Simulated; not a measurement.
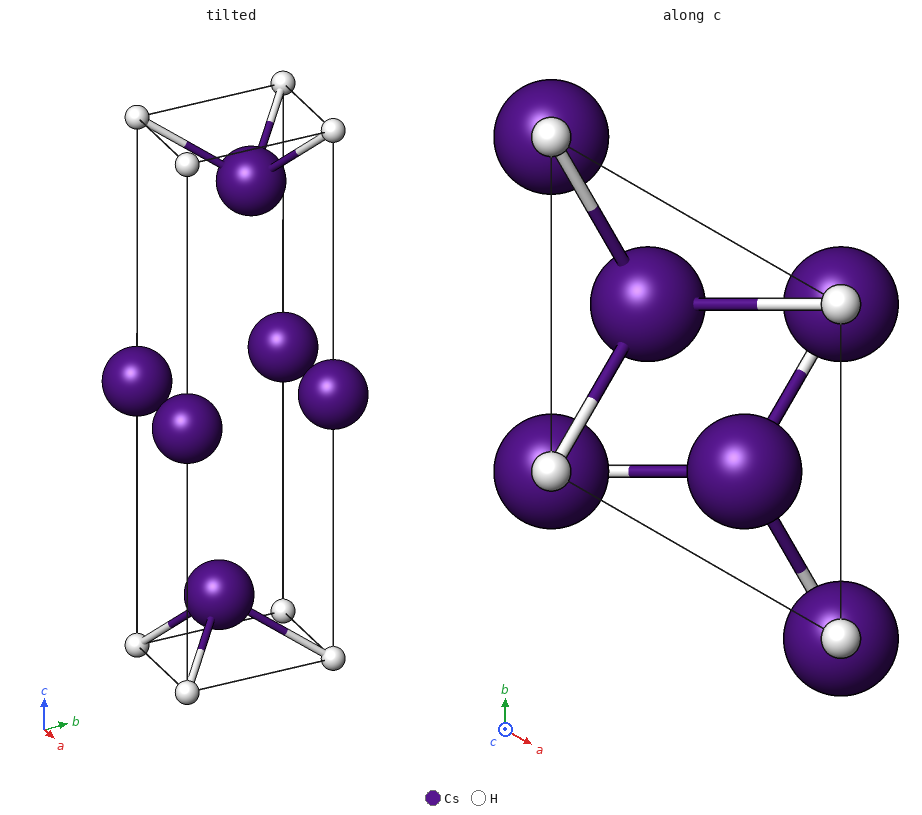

Structure drawing (ball-and-stick), viewed slightly off an axis and along the c axis. The lines enclose the conventional unit cell; boundary atoms appear with their images. Cell: a = 4.93 Å, b = 4.93 Å, c = 13.15 Å, α = 90.00°, β = 90.00°, γ = 120.00°.

The model was built from a random cell made by a generator, so it need not be a real form of the compound. Earlier steps of the study, as a rule a relaxation of our own, may have changed the cell and positions, so they can lie some per cent off the listed ones. A calculation with the program used it as input.

Caption:

Answer. The formula is Cs₃H. The structure has P-3m1 (No. 164) symmetry and a primitive hexagonal lattice. Cell content: 3 Cs, 1 H, that is 1 formula unit. The coordination shell of H holds six Cs in a distorted octahedral arrangement at about 3.3 Å. Cs takes two kinds of site: 1b with no bonds drawn; 2d with three H in a trigonal pyramidal arrangement at about 3.3 Å. The contacts within bonding distance build Cs2H layers parallel to (001); some Cs atoms get no bond from the drawing's distance rule.

Run with an electronic-structure code, DFT PBE, scalar-relativistic, plane waves, PAW and these settings: a cutoff energy of 420 eV, k-grid 12×12×4, Gaussian smearing of 0.1 eV, no spin polarisation.

Does it come out as a metal, or with a gap?

Answer. No gap: in this calculation bands cross the Fermi level.

What does a Bader analysis give?

Answer. Cs -0.13 to +0.47 e; H -0.79 e.

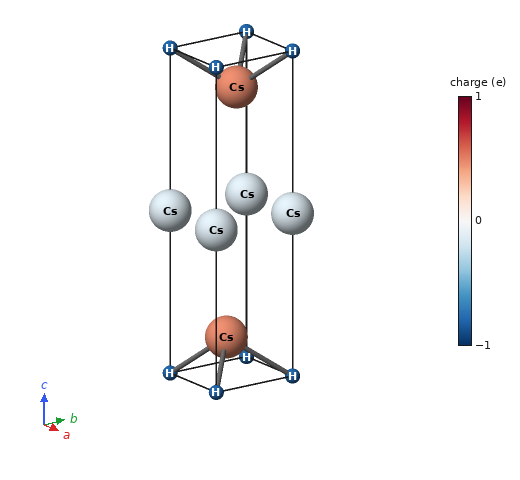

The atoms coloured by those charges. The run's cell of 4 atoms is drawn.

Do the forces and the stress vanish for this geometry?

Answer. Yes. All forces vanish to within 0.01 eV/Å. The pressure is 0.0 GPa, close to zero.

Run time: the PBE single point behind this (4 atoms in its input) took 4.6 min on one thread of Intel Xeon at 2.5 GHz (Skylake/Cascade Lake), with a peak memory of 0.85 GiB. Launch command: `dft run input.yaml --threads 1 --pin off --max-ram 2560MiB --backend cpu --events-out ev --progress --plain --runs-dir out`. The host was shared, so the time is rough. The program was a development build.
